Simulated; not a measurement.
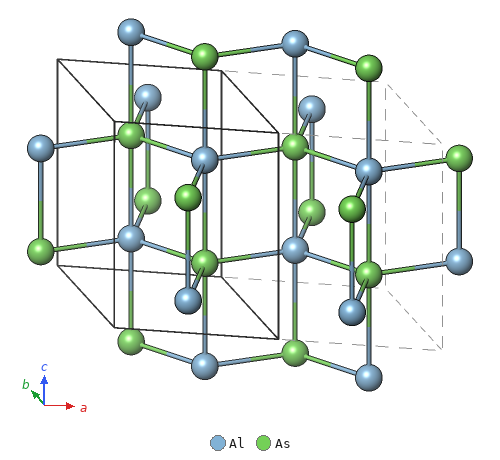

The compound is AlAs (space group P6_3/mmc, No. 194), taken as the geometry relaxed with the program, DFT, PBE, plane waves, PAW; the starting structure was generated, so it need not be a known form of this composition.

Bonds are taken as Al–As below 3.2 Å; no other contact counts. Simplification: prune 0- and 1-connected atoms, fold 2-connected ones into links.

Q: What kind of net remains, and which atoms are its nodes?

A: A uninodal 5-connected, three-periodic net: Al and As are 5-connected nodes.

Q: Name the underlying net.

A: It is the bnn net, known from eclipsed honeycomb layers linked along c.

Q: Is the net interpenetrated?

A: It is a single net, without interpenetration.

Q: How many nodes does the smallest cycle have?

A: Four.

The PBE relaxation behind this (4 atoms in its input) needed 44 s on 2 threads (processor not recorded). The program was a development build.
